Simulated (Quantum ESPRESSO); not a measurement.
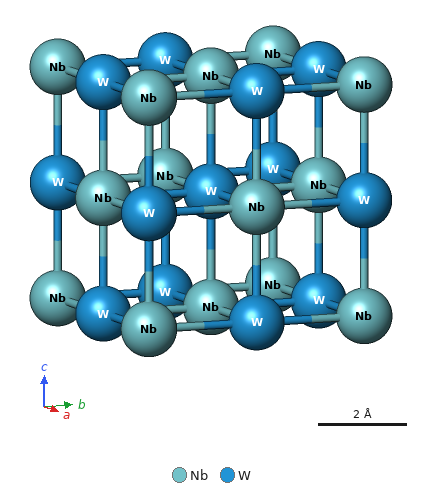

Fig. 1: The structure as given in the input (ball-and-stick view of the cell 4 times as large as that of the calculation, set on its symmetry axes, seen slightly off an axis). An atom can appear more than once, as a periodic image.

**Single-point calculation, with input and output: NbW**

NbW (2 atoms in the cell), computed with Kohn-Sham DFT of a periodic cell, PBE, SPMS 1.0 PBE, no spin polarisation (Quantum ESPRESSO 7.5).

The structure was made by swapping elements on the sites of another compound; it need not be a known phase.

## Output
```
This program is part of the open-source Quantum ESPRESSO suite
     for quantum simulation of materials; please cite
         "P. Giannozzi et al., J. Phys.:Condens. Matter 21 395502 (2009);
         "P. Giannozzi et al., J. Phys.:Condens. Matter 29 465901 (2017);
         "P. Giannozzi et al., J. Chem. Phys. 152 154105 (2020);
          URL
     in publications or presentations arising from this work. More details at

     Message from routine setup:
     using ibrav=0 with symmetry is DISCOURAGED, use correct ibrav instead

     G-vector sticks info
     --------------------
     sticks:   dense  smooth     PW     G-vecs:    dense   smooth      PW
     Sum         793     793    241                14553    14553    2445

     Using Slab Decomposition

     bravais-lattice index     =            0
     lattice parameter (alat)  =       7.1443  a.u.
     unit-cell volume          =     257.8468 (a.u.)^3
     number of atoms/cell      =            2
     number of atomic types    =            2
     number of electrons       =        27.00
     number of Kohn-Sham states=           21
     kinetic-energy cutoff     =      56.0000  Ry
     charge density cutoff     =     224.0000  Ry
     scf convergence threshold =      4.0E-10
     mixing beta               =       0.5000
     number of iterations used =            8  plain     mixing
     Exchange-correlation= PBE
                           (   1   4   3   4   0   0   0)

     celldm(1)=   7.144287  celldm(2)=   0.000000  celldm(3)=   0.000000
     celldm(4)=   0.000000  celldm(5)=   0.000000  celldm(6)=   0.000000

     crystal axes: (cart. coord. in units of alat)
               a(1) = (   0.000000   0.707107   0.707107 )
               a(2) = (   0.707107   0.000000   0.707107 )
               a(3) = (   0.707107   0.707107   0.000000 )

     reciprocal axes: (cart. coord. in units 2 pi/alat)
               b(1) = ( -0.707107  0.707107  0.707107 )
               b(2) = (  0.707107 -0.707107  0.707107 )
               b(3) = (  0.707107  0.707107 -0.707107 )

     PseudoPot. # 1 for Nb read from file:
     41_Nb_13_1.5_1.7_pbe_n_v1.0.upf
     Pseudo is Norm-conserving + core correction, Zval = 13.0
     Generated using ONCVPSP code by D. R. Hamann
     Using radial grid of 1680 points,  6 beta functions with:
                l(1) =   0
                l(2) =   0
                l(3) =   1
                l(4) =   1
                l(5) =   2
                l(6) =   2

     PseudoPot. # 2 for W  read from file:
     74_W_14_2.3_2.5_pbe_n_v1.0.upf
     Pseudo is Norm-conserving + core correction, Zval = 14.0
     Generated using ONCVPSP code by D. R. Hamann
     Using radial grid of 1408 points,  8 beta functions with:
                l(1) =   0
                l(2) =   0
                l(3) =   1
                l(4) =   1
                l(5) =   2
                l(6) =   2
                l(7) =   3
                l(8) =   3

     atomic species   valence    mass     pseudopotential
     Nb               13.00    92.90640     Nb( 1.00)
     W                14.00   183.84000     W ( 1.00)

     48 Sym. Ops., with inversion, found

   Cartesian axes

     site n.     atom                  positions (alat units)
         1        Nb     tau(   1) = (   0.0000000   0.0000000   0.0000000  )
         2        W      tau(   2) = (   0.7071068   0.7071068   0.7071068  )

     number of k points=    35  Methfessel-Paxton smearing, width (Ry)=  0.0100
                       cart. coord. in units 2pi/alat
        k(    1) = (   0.0000000   0.0000000   0.0000000), wk =   0.0027435
        k(    2) = (   0.0785674   0.0785674  -0.0785674), wk =   0.0219479
        k(    3) = (   0.1571348   0.1571348  -0.1571348), wk =   0.0219479
        k(    4) = (   0.2357023   0.2357023  -0.2357023), wk =   0.0219479
        k(    5) = (   0.3142697   0.3142697  -0.3142697), wk =   0.0219479
        k(    6) = (   0.1571348   0.0000000  -0.0000000), wk =   0.0164609
        k(    7) = (   0.2357023   0.0785674  -0.0785674), wk =   0.0658436
        k(    8) = (   0.3142697   0.1571348  -0.1571348), wk =   0.0658436
        k(    9) = (   0.3928371   0.2357023  -0.2357023), wk =   0.0658436
        k(   10) = (  -0.2357023  -0.3928371   0.3928371), wk =   0.0658436
        k(   11) = (  -0.1571348  -0.3142697   0.3142697), wk =   0.0658436
        k(   12) = (  -0.0785674  -0.2357023   0.2357023), wk =   0.0658436
        k(   13) = (  -0.0000000  -0.1571348   0.1571348), wk =   0.0329218
        k(   14) = (   0.3142697   0.0000000  -0.0000000), wk =   0.0164609
        k(   15) = (   0.3928371   0.0785674  -0.0785674), wk =   0.0658436
        k(   16) = (   0.4714045   0.1571348  -0.1571348), wk =   0.0658436
        k(   17) = (  -0.1571348  -0.4714045   0.4714045), wk =   0.0658436
        k(   18) = (  -0.0785674  -0.3928371   0.3928371), wk =   0.0658436
        k(   19) = (  -0.0000000  -0.3142697   0.3142697), wk =   0.0329218
        k(   20) = (   0.4714045   0.0000000  -0.0000000), wk =   0.0164609
        k(   21) = (   0.5499719   0.0785674  -0.0785674), wk =   0.0658436
        k(   22) = (  -0.0785674  -0.5499719   0.5499719), wk =   0.0658436
        k(   23) = (  -0.0000000  -0.4714045   0.4714045), wk =   0.0329218
        k(   24) = (   0.6285394   0.0000000  -0.0000000), wk =   0.0164609
        k(   25) = (  -0.0000000  -0.6285394   0.6285394), wk =   0.0329218
        k(   26) = (   0.3142697   0.1571348  -0.0000000), wk =   0.0658436
        k(   27) = (   0.3928371   0.2357023  -0.0785674), wk =   0.1316872
        k(   28) = (  -0.2357023  -0.3928371   0.5499719), wk =   0.1316872
        k(   29) = (   0.4714045   0.1571348  -0.0000000), wk =   0.0658436
        k(   30) = (  -0.1571348  -0.4714045   0.6285394), wk =   0.1316872
        k(   31) = (  -0.0785674  -0.3928371   0.5499719), wk =   0.1316872
        k(   32) = (   0.0000000  -0.3142697   0.4714045), wk =   0.0658436
        k(   33) = (  -0.0785674  -0.5499719   0.7071068), wk =   0.0658436
        k(   34) = (  -0.0000000  -0.4714045   0.6285394), wk =   0.0658436
        k(   35) = (  -0.0785674  -0.3928371   0.7071068), wk =   0.0658436

     Dense  grid:    14553 G-vectors     FFT dimensions: (  36,  36,  36)

     Initial potential from superposition of free atoms

     starting charge      26.9972, renormalised to      27.0000
     Starting wfcs are   20 randomized atomic wfcs +    1 random wfcs

     Self-consistent Calculation

     iteration #  1     ecut=    56.00 Ry     beta= 0.50
     Davidson diagonalization with overlap
     ethr =  1.00E-02,  avg # of iterations =  3.6

     total energy              =    -276.58583158 Ry
     estimated scf accuracy    <       0.29442285 Ry

     iteration #  2     ecut=    56.00 Ry     beta= 0.50
     Davidson diagonalization with overlap
     ethr =  1.09E-03,  avg # of iterations =  2.1

     total energy              =    -276.59164333 Ry
     estimated scf accuracy    <       0.76535130 Ry

     iteration #  3     ecut=    56.00 Ry     beta= 0.50
     Davidson diagonalization with overlap
     ethr =  1.09E-03,  avg # of iterations =  2.2

     total energy              =    -276.70512635 Ry
     estimated scf accuracy    <       0.01236520 Ry

     iteration #  4     ecut=    56.00 Ry     beta= 0.50
     Davidson diagonalization with overlap
     ethr =  4.58E-05,  avg # of iterations =  2.8

     total energy              =    -276.70689136 Ry
     estimated scf accuracy    <       0.00051792 Ry

     iteration #  5     ecut=    56.00 Ry     beta= 0.50
     Davidson diagonalization with overlap
     ethr =  1.92E-06,  avg # of iterations =  3.5

     total energy              =    -276.70697155 Ry
     estimated scf accuracy    <       0.00029745 Ry

     iteration #  6     ecut=    56.00 Ry     beta= 0.50
     Davidson diagonalization with overlap
     ethr =  1.10E-06,  avg # of iterations =  2.0

     total energy              =    -276.70703556 Ry
     estimated scf accuracy    <       0.00001230 Ry

     iteration #  7     ecut=    56.00 Ry     beta= 0.50
     Davidson diagonalization with overlap
     ethr =  4.55E-08,  avg # of iterations =  2.0

     total energy              =    -276.70703785 Ry
     estimated scf accuracy    <       0.00000013 Ry

     iteration #  8     ecut=    56.00 Ry     beta= 0.50
     Davidson diagonalization with overlap
     ethr =  4.90E-10,  avg # of iterations =  2.2

     total energy              =    -276.70703783 Ry
     estimated scf accuracy    <       0.00000008 Ry

     iteration #  9     ecut=    56.00 Ry     beta= 0.50
     Davidson diagonalization with overlap
     ethr =  3.10E-10,  avg # of iterations =  2.0

     total energy              =    -276.70703785 Ry
     estimated scf accuracy    <          6.4E-10 Ry

     iteration # 10     ecut=    56.00 Ry     beta= 0.50
     Davidson diagonalization with overlap
     ethr =  2.37E-12,  avg # of iterations =  2.1

     total energy              =    -276.70703785 Ry
     estimated scf accuracy    <          4.2E-10 Ry

     iteration # 11     ecut=    56.00 Ry     beta= 0.50
     Davidson diagonalization with overlap
     ethr =  1.57E-12,  avg # of iterations =  2.0

     End of self-consistent calculation

          k = 0.0000 0.0000 0.0000 (  1837 PWs)   bands (ev):

   -56.4009 -37.2487 -20.6497 -20.6497 -20.6497 -13.3064 -13.3064 -13.3064
    10.2917  13.7922  13.7922  14.1754  14.1754  14.1754  22.2743  22.2743
    22.2743  24.7659  24.9222  24.9222  29.1508

          k = 0.0786 0.0786-0.0786 (  1835 PWs)   bands (ev):

   -56.4007 -37.2485 -20.6515 -20.6487 -20.6487 -13.3273 -13.3165 -13.3165
    10.5785  13.9830  13.9830  14.1645  14.3630  14.3630  21.8932  22.0077
    22.0077  23.9497  23.9497  25.2643  27.9248

          k = 0.1571 0.1571-0.1571 (  1832 PWs)   bands (ev):

   -56.4000 -37.2482 -20.6560 -20.6464 -20.6464 -13.3796 -13.3418 -13.3418
    11.3942  14.1820  14.5426  14.5426  14.9108  14.9108  20.9362  21.2338
    21.2338  22.1585  22.1585  25.3317  26.7344

          k = 0.2357 0.2357-0.2357 (  1853 PWs)   bands (ev):

   -56.3992 -37.2478 -20.6612 -20.6436 -20.6436 -13.4382 -13.3705 -13.3705
    12.5726  14.2849  15.4248  15.4248  15.7605  15.7605  19.8607  20.0397
    20.0397  20.3979  20.3979  22.7815  28.6226

          k = 0.3143 0.3143-0.3143 (  1823 PWs)   bands (ev):

   -56.3987 -37.2475 -20.6647 -20.6418 -20.6418 -13.4759 -13.3892 -13.3892
    13.6701  14.3716  16.4427  16.4427  16.7228  16.7228  18.6380  18.6380
    19.1352  19.1352  19.1929  20.9248  30.2945

          k = 0.1571 0.0000-0.0000 (  1840 PWs)   bands (ev):

   -56.4006 -37.2484 -20.6541 -20.6541 -20.6430 -13.3506 -13.3089 -13.3089
    10.6576  13.8894  13.9369  14.2020  14.5426  14.5426  21.7011  21.7011
    22.3147  22.7539  24.8921  25.4253  28.6509

          k = 0.2357 0.0786-0.0786 (  1826 PWs)   bands (ev):

   -56.4000 -37.2479 -20.6591 -20.6567 -20.6413 -13.3911 -13.3252 -13.3206
    11.2543  13.8228  14.1686  14.7825  15.0063  15.0818  20.8796  20.9927
    21.0928  22.0725  23.8167  26.3397  26.9055

          k = 0.3143 0.1571-0.1571 (  1842 PWs)   bands (ev):

   -56.3993 -37.2472 -20.6644 -20.6551 -20.6442 -13.4287 -13.3584 -13.3461
    12.2698  13.9249  14.7982  15.6107  15.6786  15.9297  19.2975  19.9426
    20.0117  21.3193  21.9426  24.0675  28.2678

          k = 0.3928 0.2357-0.2357 (  1825 PWs)   bands (ev):

   -56.3987 -37.2467 -20.6688 -20.6502 -20.6491 -13.4553 -13.3833 -13.3733
    13.4263  14.1735  15.7166  16.2391  16.4518  16.9348  18.0613  18.7181
    19.5539  20.1974  20.2367  21.7687  29.3579

          k =-0.2357-0.3928 0.3928 (  1827 PWs)   bands (ev):

   -56.3985 -37.2466 -20.6716 -20.6522 -20.6442 -13.4666 -13.3897 -13.3806
    13.8705  14.3710  15.9892  16.5337  16.8247  17.3872  17.7821  18.1652
    19.3162  19.4401  19.8474  21.0466  29.5404

          k =-0.1571-0.3143 0.3143 (  1831 PWs)   bands (ev):

   -56.3989 -37.2470 -20.6714 -20.6522 -20.6400 -13.4535 -13.3875 -13.3559
    13.0480  14.2724  15.3802  15.9271  16.3458  16.5510  18.7440  18.7979
    19.8687  20.1805  20.2839  22.8807  29.1065

          k =-0.0786-0.2357 0.2357 (  1840 PWs)   bands (ev):

   -56.3995 -37.2476 -20.6669 -20.6505 -20.6395 -13.4151 -13.3678 -13.3271
    11.9168  14.0960  14.6583  15.1025  15.2582  15.6842  19.8513  20.4363
    20.9142  21.2715  21.5908  25.4000  27.6608

          k =-0.0000-0.1571 0.1571 (  1839 PWs)   bands (ev):

   -56.4003 -37.2482 -20.6588 -20.6494 -20.6430 -13.3650 -13.3398 -13.3116
    11.0244  14.0685  14.1447  14.4478  14.5559  14.8907  21.0685  21.6319
    21.8770  22.2254  23.3172  26.0220  28.2264

          k = 0.3143 0.0000-0.0000 (  1820 PWs)   bands (ev):

   -56.3997 -37.2469 -20.6656 -20.6656 -20.6469 -13.4152 -13.3143 -13.3143
    11.5499  13.4075  14.1475  15.3519  15.6052  15.6052  19.5401  20.5229
    20.5229  22.4199  24.8166  27.2169  27.2169

          k = 0.3928 0.0786-0.0786 (  1828 PWs)   bands (ev):

   -56.3991 -37.2456 -20.6722 -20.6690 -20.6608 -13.4242 -13.3306 -13.3257
    12.2607  13.2898  14.4742  16.0765  16.3221  16.4338  18.1220  19.7755
    19.8733  22.2049  23.5062  25.2867  27.4705

          k = 0.4714 0.1571-0.1571 (  1823 PWs)   bands (ev):

   -56.3985 -37.2447 -20.6837 -20.6688 -20.6653 -13.4182 -13.3617 -13.3495
    13.2687  13.5099  15.1272  16.3197  16.4003  17.4398  17.6631  18.7961
    19.8560  21.4799  21.5585  22.8879  27.4056

          k =-0.1571-0.4714 0.4714 (  1819 PWs)   bands (ev):

   -56.3983 -37.2446 -20.6948 -20.6668 -20.6563 -13.4290 -13.3745 -13.3644
    13.7892  14.3426  15.4058  16.0542  16.1443  17.5820  18.3624  18.3977
    20.0922  20.3573  20.7129  21.4237  27.6377

          k =-0.0786-0.3928 0.3928 (  1824 PWs)   bands (ev):

   -56.3984 -37.2453 -20.6951 -20.6609 -20.6460 -13.4486 -13.3891 -13.3405
    13.5101  14.4724  15.1398  16.4099  16.5720  17.3638  17.6217  18.4549
    19.7454  20.1202  20.3361  23.3477  27.5535

          k =-0.0000-0.3143 0.3143 (  1841 PWs)   bands (ev):

   -56.3989 -37.2465 -20.6839 -20.6546 -20.6394 -13.4445 -13.3865 -13.3243
    12.6944  14.1744  15.0083  15.6361  16.2827  16.5450  18.6772  18.8346
    20.2353  20.5467  20.9794  25.4655  27.2991

          k = 0.4714 0.0000-0.0000 (  1832 PWs)   bands (ev):

   -56.3987 -37.2437 -20.6878 -20.6789 -20.6789 -13.4080 -13.3190 -13.3190
    12.5876  12.8975  14.4645  16.6720  17.0045  17.2210  17.2210  19.4716
    19.4716  22.5436  24.7323  25.1765  25.1765

          k = 0.5500 0.0786-0.0786 (  1819 PWs)   bands (ev):

   -56.3983 -37.2423 -20.7119 -20.6818 -20.6801 -13.3829 -13.3341 -13.3290
    12.8811  13.2387  14.7700  16.0266  16.7490  18.1321  18.1823  18.9739
    19.5500  22.3231  22.7807  23.4879  25.9056

          k =-0.0786-0.5500 0.5500 (  1824 PWs)   bands (ev):

   -56.3981 -37.2422 -20.7230 -20.6787 -20.6722 -13.3788 -13.3509 -13.3503
    13.2252  14.1374  15.3219  15.3796  15.9250  17.9846  19.1034  19.2849
    20.7753  20.8312  21.3456  21.7170  26.7483

          k =-0.0000-0.4714 0.4714 (  1798 PWs)   bands (ev):

   -56.3981 -37.2434 -20.7161 -20.6707 -20.6587 -13.4190 -13.3746 -13.3384
    13.6537  14.7173  15.0114  15.5927  16.2651  17.1658  18.9722  19.5215
    19.7991  20.1067  20.6543  22.4761  26.8324

          k = 0.6285 0.0000-0.0000 (  1800 PWs)   bands (ev):

   -56.3981 -37.2408 -20.7348 -20.6877 -20.6877 -13.3580 -13.3212 -13.3212
    12.6024  13.3612  14.6876  15.6231  17.2663  18.6144  18.6144  19.2804
    19.2804  22.6265  23.1115  23.1115  24.6782

          k =-0.0000-0.6285 0.6285 (  1808 PWs)   bands (ev):

   -56.3980 -37.2407 -20.7392 -20.6865 -20.6846 -13.3472 -13.3368 -13.3299
    12.7326  13.6940  14.8958  15.3807  16.6425  18.4426  19.2595  19.6461
    19.8313  21.8577  22.1220  22.4078  25.3276

          k = 0.3143 0.1571-0.0000 (  1833 PWs)   bands (ev):

   -56.3995 -37.2470 -20.6707 -20.6569 -20.6445 -13.4212 -13.3505 -13.3174
    11.9062  13.6912  14.4636  15.4972  15.5067  15.8798  19.3957  19.9278
    20.5717  21.9076  22.6711  26.5640  27.4021

          k = 0.3928 0.2357-0.0786 (  1827 PWs)   bands (ev):

   -56.3988 -37.2460 -20.6803 -20.6619 -20.6471 -13.4374 -13.3774 -13.3331
    12.8562  13.8419  15.0346  16.1603  16.3120  16.6908  18.0734  19.0267
    19.9564  20.9166  21.3021  24.3166  27.8602

          k =-0.2357-0.3928 0.5500 (  1818 PWs)   bands (ev):

   -56.3984 -37.2453 -20.6834 -20.6707 -20.6464 -13.4434 -13.3828 -13.3600
    13.7785  14.1950  15.4791  16.0164  16.9183  17.3119  17.8216  18.3698
    19.7298  20.2240  20.4246  22.0200  28.1483

          k = 0.4714 0.1571-0.0000 (  1822 PWs)   bands (ev):

   -56.3986 -37.2441 -20.6850 -20.6846 -20.6633 -13.4120 -13.3537 -13.3226
    12.9260  13.2199  14.8006  16.4640  16.6512  17.1028  17.6772  19.3227
    19.5371  22.0465  22.1424  24.7855  26.4163

          k =-0.1571-0.4714 0.6285 (  1825 PWs)   bands (ev):

   -56.3982 -37.2433 -20.7029 -20.6915 -20.6556 -13.4048 -13.3668 -13.3371
    13.4959  13.7813  15.2968  15.6678  16.2174  17.9509  18.4816  18.8310
    20.1198  20.6016  21.4387  22.8156  26.6969

          k =-0.0786-0.3928 0.5500 (  1815 PWs)   bands (ev):

   -56.3981 -37.2434 -20.7084 -20.6883 -20.6488 -13.4227 -13.3640 -13.3453
    13.8511  14.4575  14.8674  15.3736  16.8545  17.7660  18.0154  18.9606
    20.3830  20.4329  20.8864  21.9822  26.8558

          k = 0.0000-0.3143 0.4714 (  1827 PWs)   bands (ev):

   -56.3984 -37.2444 -20.6992 -20.6764 -20.6459 -13.4343 -13.3825 -13.3307
    13.5059  14.0869  15.0992  16.1814  16.9035  16.9175  17.8333  19.0960
    19.7062  20.0837  20.9846  23.8259  26.8335

          k =-0.0786-0.5500 0.7071 (  1821 PWs)   bands (ev):

   -56.3980 -37.2414 -20.7288 -20.6938 -20.6706 -13.3647 -13.3510 -13.3251
    12.9405  13.7171  15.0693  15.4704  16.2421  18.6202  19.1748  19.2438
    19.7662  21.2278  22.1287  22.7947  25.6903

          k =-0.0000-0.4714 0.6285 (  1815 PWs)   bands (ev):

   -56.3980 -37.2418 -20.7273 -20.6966 -20.6581 -13.3935 -13.3425 -13.3387
    13.3694  14.2473  15.1214  15.3020  15.8480  18.3724  19.4156  19.4233
    20.0798  20.9053  21.3585  21.6928  26.2203

          k =-0.0786-0.3928 0.7071 (  1816 PWs)   bands (ev):

   -56.3980 -37.2423 -20.7136 -20.7093 -20.6478 -13.4137 -13.3477 -13.3340
    13.9015  14.1444  14.7142  15.1145  16.7844  18.0671  18.5374  19.2716
    20.3350  20.8376  21.0714  21.9836  26.3002

     the Fermi energy is    17.2701 ev

!    total energy              =    -276.70703785 Ry
     estimated scf accuracy    <          8.7E-12 Ry
     smearing contrib. (-TS)   =      -0.00006673 Ry
     internal energy E=F+TS    =    -276.70697112 Ry

     The total energy is F=E-TS. E is the sum of the following terms:
     one-electron contribution =     -52.55932738 Ry
     hartree contribution      =      39.30326722 Ry
     xc contribution           =     -58.55877633 Ry
     ewald contribution        =    -204.89213462 Ry

     convergence has been achieved in  11 iterations

     Forces acting on atoms (cartesian axes, Ry/au):

     atom    1 type  1   force =    -0.00000000    0.00000000    0.00000000
     atom    2 type  2   force =    -0.00000000   -0.00000000    0.00000000

     Total force =     0.000000     Total SCF correction =     0.000000

     Computing stress (Cartesian axis) and pressure

          total   stress  (Ry/bohr**3)                   (kbar)     P=       10.24
   0.00006963   0.00000000  -0.00000000           10.24        0.00       -0.00
   0.00000000   0.00006963   0.00000000            0.00       10.24        0.00
   0.00000000   0.00000000   0.00006963            0.00        0.00       10.24

=------------------------------------------------------------------------------=
   JOB DONE.
=------------------------------------------------------------------------------=
```

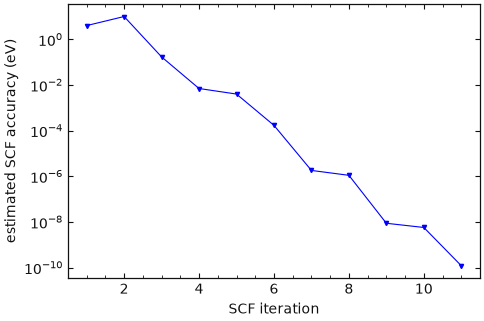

Fig. 2: Convergence of the self-consistent field: estimated SCF accuracy against the iteration. The field takes 11 iterations in all.

The run was set up as follows.

## Input
```
&CONTROL
  calculation = 'scf'
  prefix = 'pwscf'
  outdir = './tmp'
  pseudo_dir = './pseudo'
  tprnfor = .true.
  tstress = .true.
  disk_io = 'nowf'
/
&SYSTEM
  ibrav = 0
  nat = 2
  ntyp = 2
  ecutwfc = 56
  nbnd = 21
  occupations = 'smearing'
  smearing = 'mp'
  degauss = 0.00999582
/
&ELECTRONS
  conv_thr = 4d-10
  electron_maxstep = 120
  mixing_beta = 0.5
/
ATOMIC_SPECIES
Nb    92.9064 41_Nb_13_1.5_1.7_pbe_n_v1.0.upf
W    183.8400 74_W_14_2.3_2.5_pbe_n_v1.0.upf
CELL_PARAMETERS angstrom
   0.0000000000    2.6732835600    2.6732835600
   2.6732835600    0.0000000000    2.6732835600
   2.6732835600    2.6732835600    0.0000000000
ATOMIC_POSITIONS crystal
Nb     0.0000000000    0.0000000000    0.0000000000
W      0.5000000000    0.5000000000    0.5000000000
K_POINTS automatic
9 9 9 0 0 0
```

Command:
```bash
OMP_NUM_THREADS=1 pw.x -in pw.in > pw.out
```

## Key numbers

```tsv
quantity	value
outcome	converged
space group (tolerance 0.01 Å)	Fm-3m (225)
electrons treated	27
free energy	−3764.7910 eV
Fermi energy	17.270 eV
gap on the k-point mesh	none (metallic)
pressure	1.02 GPa
largest force (length of the vector)	under 0.001 eV/Å
hardware	1 thread of Intel Xeon (Sapphire Rapids), 16 GiB of memory available, shared host
wall time	19 s
peak memory	0.07 GiB
```

Spin–orbit coupling is left out, which matters for W.
